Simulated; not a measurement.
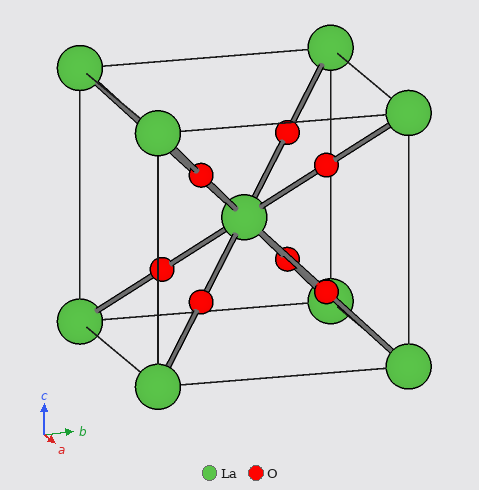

Structure drawing (ball-and-stick), viewed slightly off an axis. The conventional unit cell is outlined; an atom on or near a face, edge or corner is repeated at each equivalent position. Cell: a = 5.55 Å, b = 5.55 Å, c = 5.55 Å, α = 90.00°, β = 90.00°, γ = 90.00°.

The initial geometry was a structure type filled with these elements by a generator (whether the compound takes this form wasn't checked). Earlier steps of the study may have refined or changed the cell and positions. The program was used for an electronic-structure calculation on it.

Characterise what is shown.

Chemical formula LaO4. The atoms follow space group Im-3m (No. 229); the Bravais lattice is body-centred cubic. Content of the cell: 2 La, 8 O (Z = 2). The neighbours of La are eight O in a cubic arrangement at about 2.4 Å. O is coordinated by two La in a linear arrangement at about 2.4 Å. The bonds build a three-dimensional framework.

Method used: DFT PBE, scalar-relativistic, plane waves, PAW. It ran with an energy cutoff of 420 eV, k-points about 0.16 Å⁻¹ apart, Gaussian smearing of 0.1 eV, no spin polarisation.

What does the calculation say: metal or gapped?

No gap: in this calculation bands cross the Fermi level.

What are the atomic charges by Bader's partition?

La +2.18 e; O -0.54 e.

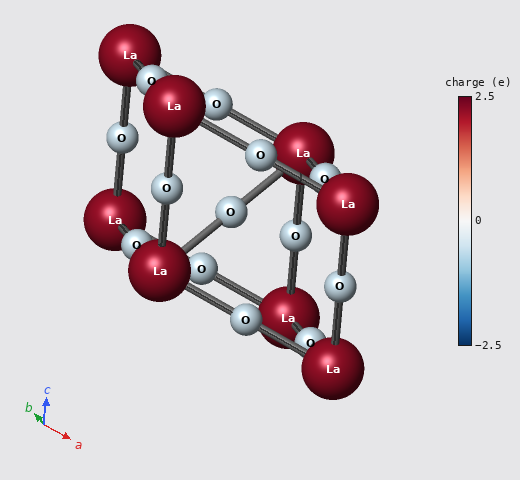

The atoms coloured by those charges. The run's cell of 5 atoms is drawn, so axes and origin can differ from the first picture.

Has the structure come to rest?

Yes. All forces vanish to within 0.01 eV/Å. The pressure is 0.0 GPa, close to zero.

Cost: the PBE single point behind this (5 atoms in its input) took 51 s (wall time) on one thread of AMD EPYC 7R43 (Zen 3), with a peak memory of 0.48 GiB. Launch command: `dft run input.yaml --threads 1 --pin off --max-ram 2560MiB --backend cpu --events-out ev --progress --plain --runs-dir out`. The host was shared, and the program was a development build.
